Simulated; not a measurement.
Convergence test: the k-point mesh is varied and all else is held.
System: Br (Cmce, 4 atoms in the cell).
Method: DFT, LDA (PW92), plane waves (420 eV) with PAW, scalar-relativistic; Fermi–Dirac smearing of 0.05 eV.
ΔE is the free energy less its value at the densest setting, 14×14×6.
Dashed lines or grey bands mark the tolerance: 1 meV/atom and 0.1 GPa.
On logarithmic panels, open markers lie below the reference value and filled ones above.
Values: 2×2×1, 3×3×1, 3×3×2, 5×5×2, 6×6×3, 8×8×3, 10×10×4 and 14×14×6.

Question: How do the results converge (to 1 meV/atom and 0.1 GPa)?

Answer: The free energy is within 1 meV/atom of the densest setting's value from 6×6×3 on. It is off by 71 meV/atom at 2×2×1, 100 meV/atom at 3×3×1, 10 meV/atom at 3×3×2 and 2.2 meV/atom at 5×5×2. The pressure is within 0.1 GPa of the densest setting's value from 5×5×2 on. It is −0.26 GPa at 2×2×1, −1.09 GPa at 3×3×1, −0.16 GPa at 3×3×2 and −0.04 GPa at 14×14×6.

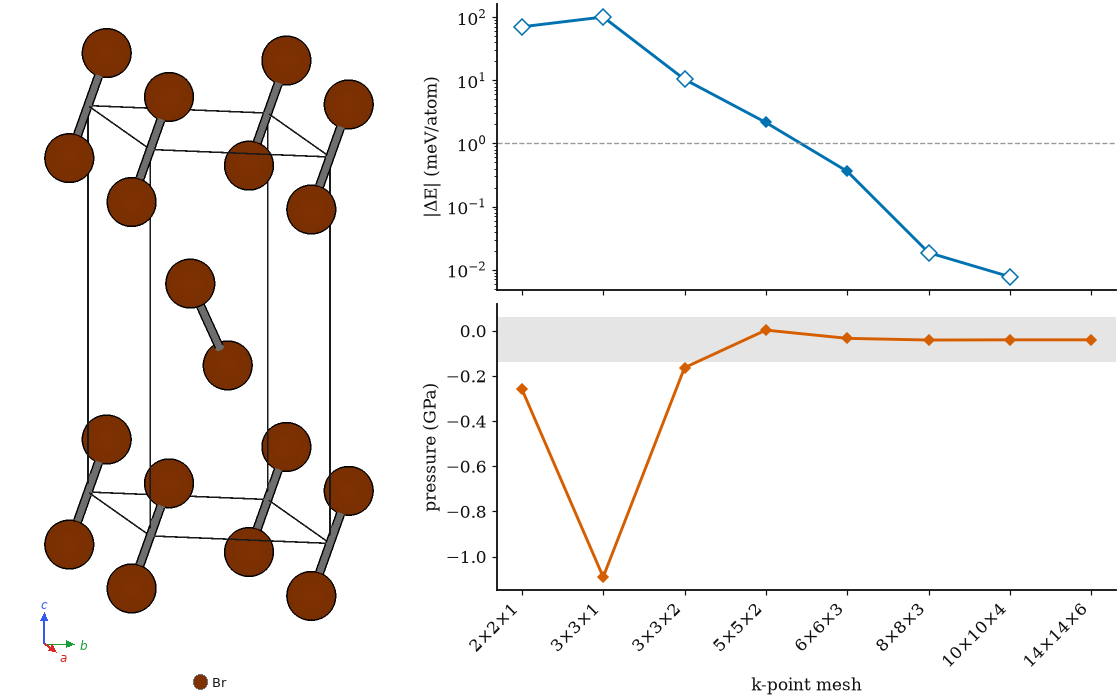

Beside the plot: the structure.

Cost: 8 timed runs behind this (inputs of 4 atoms) needed 0.31 to 12 s of wall time each (median 0.95 s), on 2 threads of Arm Neoverse V2. The hosts were shared, so the times are rough. The program was a development build.
